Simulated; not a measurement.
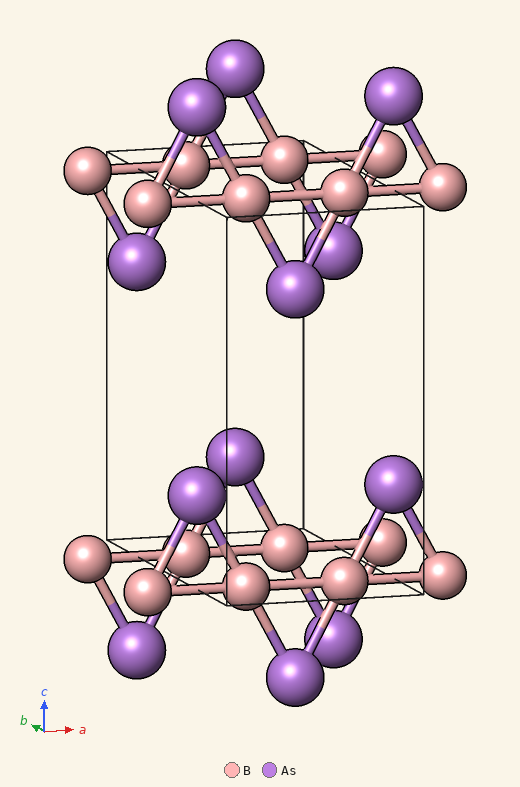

View slightly off an axis, drawn as a ball-and-stick model. Atoms at the boundary of the conventional unit cell (the box) are drawn once for each face, edge or corner they touch. The bonded neighbours beyond the faces are included. Cell: a = 3.72 Å, b = 7.07 Å, c = 7.10 Å, α = 90.00°, β = 90.00°, γ = 90.00°.

It derives from a structure type filled with these elements by a generator (whether the compound takes this form wasn't checked). Earlier steps of the study may have refined or changed the cell and positions. It was run through an electronic-structure code as a DFT input.

Summary of the structure:

Answer. Chemical formula BAs. The structure has Cmme (No. 67) symmetry and a base-centred orthorhombic lattice. The cell comprises 4 formula units: 4 B, 4 As. Each B atom is coordinated by two B and two As (about 1.9 Å to B, 1.9 Å to As). Each As atom has two B in a bent arrangement at about 1.9 Å around it. The bonds build BAs chains along [100].

Run with DFT PBE, scalar-relativistic, plane waves, PAW and these settings: plane waves up to 420 eV, k-points about 0.14 Å⁻¹ apart, Gaussian smearing of 0.1 eV, no spin polarisation.

What is the band gap, if any?

Answer. No gap: in this calculation bands cross the Fermi level.

Predict the Bader charges.

Answer. B -0.09 e; As +0.09 e.

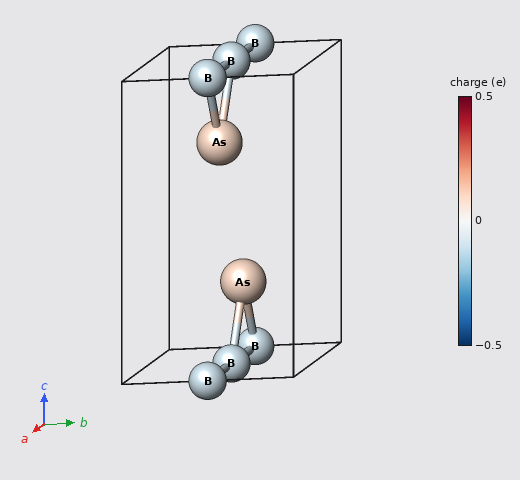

The atoms coloured by those charges. The run's cell of 4 atoms is drawn in a reduced setting, so axes and origin can differ from the first picture.

Are forces and stress small enough to call this relaxed?

Answer. Yes. The largest force is 0.01 eV/Å. The pressure is 0.0 GPa, close to zero.

Timing: the PBE single point behind this (4 atoms in its input) needed 1.8 min of wall time on one thread of Intel Xeon Platinum 8375C (Ice Lake), with a peak memory of 1 GiB. Command: `dft run input.yaml --threads 1 --pin off --max-ram 2048MiB --backend cpu --events-out ev --progress --plain --runs-dir out`. The host was shared, so the time is rough. The program was a development build.
